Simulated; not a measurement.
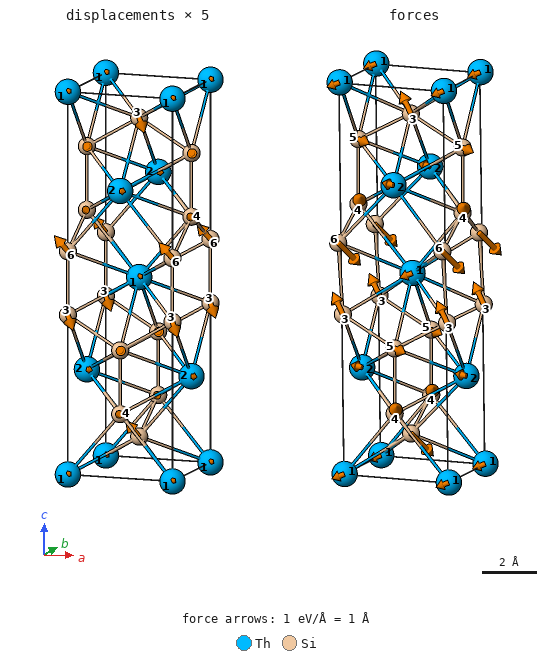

Left: crystalline ThSi₂ (built on the ThSi2 type), with orange arrows for the displacements applied to it (without the part that the change of the cell carries along). Right: the displaced structure with the computed forces. Besides, the cell is strained by +2.9 % roughly along [2 −1 −1], +1.6 % in a general direction near [3 −3 1], −1.5 % roughly along [1 1 0] (volume +3.0 %). A ball-and-stick model of the conventional cell (2 times the calculation's cell), seen slightly off an axis. Lengths and directions refer to the drawn axes.

The calculation used DFT PBE, scalar-relativistic, plane waves, PAW. (plane-wave cutoff 420 eV; k-point mesh 10 × 10 × 10; occupations gaussian; smearing width 0.05 eV; no spin polarisation)

### How do the forces relate to the distortion?

Atoms are displaced by up to 0.16 Å (root mean square over those that move 0.10 Å) relative to the cell: Si6 0.16 Å along [−3 −2 1], Th2 0.05 Å along +a. No relaxation follows. Energy change: +52.1 meV per atom. Pressure: 0.1 GPa before, −1.6 GPa after. The principal stresses (compression positive) are 0.8 GPa along [1 1 0], −2.2 GPa roughly along [2 −1 1], −3.3 GPa roughly along [3 −3 −1]. The largest force is 1.5 eV/Å, on Si6, along [2 3 −1]. The forces mostly point back along the displacements (cosine −0.86). Both are metals. Near-neighbour distances before and after: Si–Si 2.406 → 2.452 to 2.700 Å, Si–Th 3.159 → 3.044 to 3.351 Å, Si–Th 3.174 → 3.068 to 3.323 Å, Si–Si 2.392 → 2.274 to 2.424 Å. The space group (tolerance 0.01 Å) goes from I4_1/amd (No. 141) to P1 (No. 1).

Wall-clock times with 6 atoms in the input: PBE fixed-volume relaxation, 20 s; PBE single point, 48 s. They ran on 4 threads of Arm Neoverse V1. Launch command: `dft run input.yaml --threads 4 --pin off --max-ram 8192MiB --backend cpu --events-out ev --progress --plain --runs-dir out`. This isn't a like-for-like benchmark. The hosts were shared, so the times are rough. The program was a development build.
